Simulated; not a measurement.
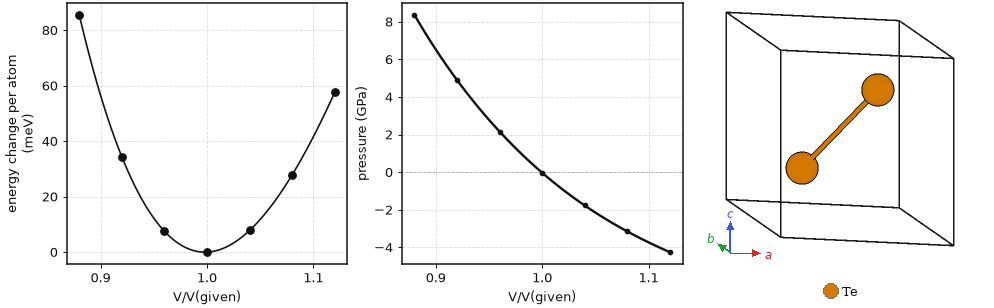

Energy change per atom and pressure against V/V(given) for Te, space group P6_3/mmc (No. 194). The conventional cell is drawn beside the plot.

V(given) is 31.47 Å³/atom.

A third-order Birch–Murnaghan fit gives V0 = 31.41 Å³/atom, B0 = 49 GPa and B′ = 4.7. The energy change per atom is 85.49 meV at V/V(given) 0.88 and 57.55 meV at 1.12; the lowest computed point is at V/V(given) 1.00 (0.00 meV), and no other minimum shows. The pressure falls from 8.36 GPa at V/V(given) 0.88 to −4.25 GPa at 1.12, and changes sign near 1.00.

How it was computed, with an electronic-structure code: plane-wave DFT, scalar-relativistic PAW made under PBE with cores redone for the functional, no dispersion; the given relaxed cell is scaled uniformly, energy at zero smearing counts from the unscaled cell, pressure at the given Fermi-Dirac smearing is positive in compression. Level: PBE, no spin polarisation.

- wave cutoff: 420 eV
- smearing width: 0.1 eV
- k mesh: 15×15×12

Cell as given: a = 4.058 Å, b = 4.058 Å, c = 4.413 Å, α = 90.00°, β = 90.00°, γ = 120.00°; 2 atoms.

Time and hardware: 7 timed runs behind this (PBE equation of state; inputs of 2 atoms) needed 15 to 20 s of wall time each (median 15 s), on one thread (processor not recorded). The program was a development build.
